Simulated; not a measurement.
Input of the run:

```
crystal:
  lattice:
    - [4.4778451439, 0.0, 0.0]
    - [-2.2389225719, 3.8779276488, 0.0]
    - [0.0, 0.0, 4.5379900962]
  atoms:
    - { symbol: Se, position: [0.3333333333, 0.6666666667, 0.0] }
    - { symbol: Se, position: [0.6666666667, 0.3333333333, 0.0] }
basis:
  ecutwfc: 420
kpoints:
  mp_grid: { grid: [12, 12, 12] }
  band_path:
    path:
      - [[0.0, 0.0, 0.0], [0.5, 0.0, 0.0], [0.33333333, 0.33333333, 0.0], [0.0, 0.0, 0.0], [0.0, 0.0, 0.5], [0.5, 0.0, 0.5], [0.33333333, 0.33333333, 0.5], [0.0, 0.0, 0.5]]
      - [[0.5, 0.0, 0.5], [0.5, 0.0, 0.0]]
      - [[0.33333333, 0.33333333, 0.5], [0.33333333, 0.33333333, 0.0]]
    npoints: 14
hamiltonian:
  xc: pbe
scf:
  occupations: { method: gaussian, width: 0.1 }
  n_extra_bands: 6
output:
  forces: true
  stress: true
  eigenvalues: true
  populations: true
  dos: { projected: true, de: 0.02, nscf_kmesh: { grid: [15, 15, 15] } }
  bader: true
  write_density: true
  write_potential: true
  elf: true
  volumetric_format: npy
```

Command:
```bash
dft run input.yaml --threads 1 --pin off --max-ram 2560MiB --backend cpu --events-out ev --progress --plain --runs-dir out
```

Predict the main features of the band structure. The path is Γ–M–K–Γ–A–L–H–A|L–M|H–K.

A metal: 2 bands cross the Fermi level along this path. The last band that the electron count would fill rises to 0.18 eV above the Fermi level between Γ and M, leaving holes there, and the next band dips to 0.86 eV below it at K, holding electrons: an overlap of 1.04 eV. At A the nearest levels lie 4.03 eV below and 0.09 eV above the Fermi level.

The structure is an invented one, so it need not be a known or stable phase.

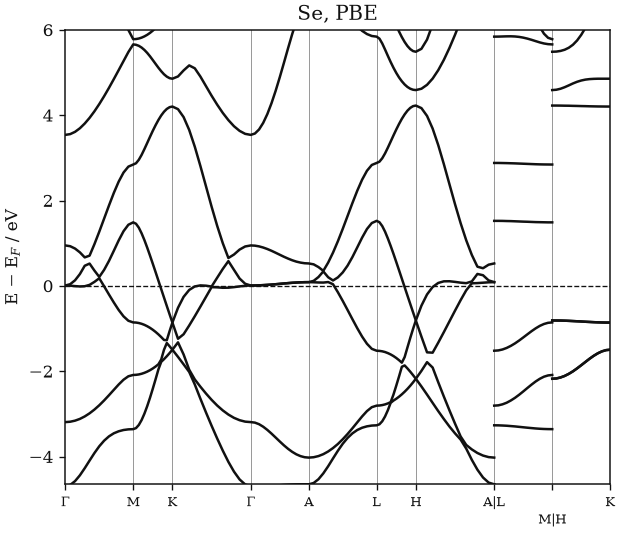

Band structure. Energies are counted from the Fermi level.

Cost: the PBE single point behind this (2 atoms in its input) took 29 s of wall time on one thread of Arm Neoverse V2, with a peak memory of 0.49 GiB. The host was shared, and the program was a development build.
